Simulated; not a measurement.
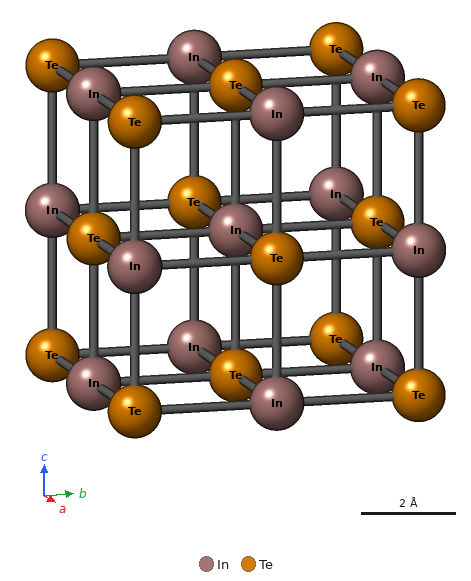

Normal modes of crystalline InTe (a generated structure), space group Fm-3m (No. 225), at the zone centre. Style: ball-and-stick. Shown: the conventional cell (4 times the calculation's cell), slightly off an axis. Lengths and directions refer to the drawn axes.

Theory: DFT PBE, scalar-relativistic, plane waves, PAW. Set-up: plane-wave cutoff 420 eV; k-point mesh 18 × 18 × 18; occupations fermi dirac; smearing width 0.15 eV; no spin polarisation.

The frequencies depend somewhat on the k-mesh and the smearing.

Which optical modes does it have, at what frequencies, and is it stable there?

The calculation's cell holds 2 atoms, so there are 3 optical modes, in 1 level. The optical modes span T₁u. No level is unstable.

```json
{"level": "1", "symmetry": "T₁u", "frequency (cm⁻¹)": "75", "activity": "infrared-active"}
```

The crystal is a metal, so free carriers screen the infrared response.

The modes drawn as arrows (one member of each degenerate set):

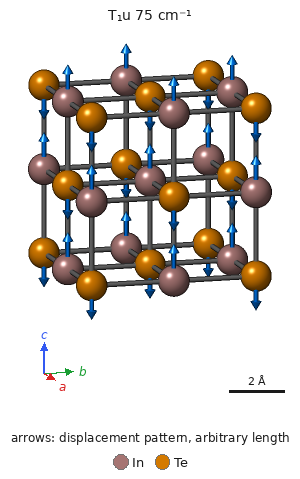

Timing: the PBE phonon run behind this needed 11 min on one thread of Arm Neoverse V2, with a peak memory of 2.3 GiB. Launch command: `dft run input.yaml --threads 1 --pin off --max-ram 2560MiB --backend cpu --events-out ev --progress --plain --runs-dir out`. The host was shared, so the time is rough. The program was a development build.
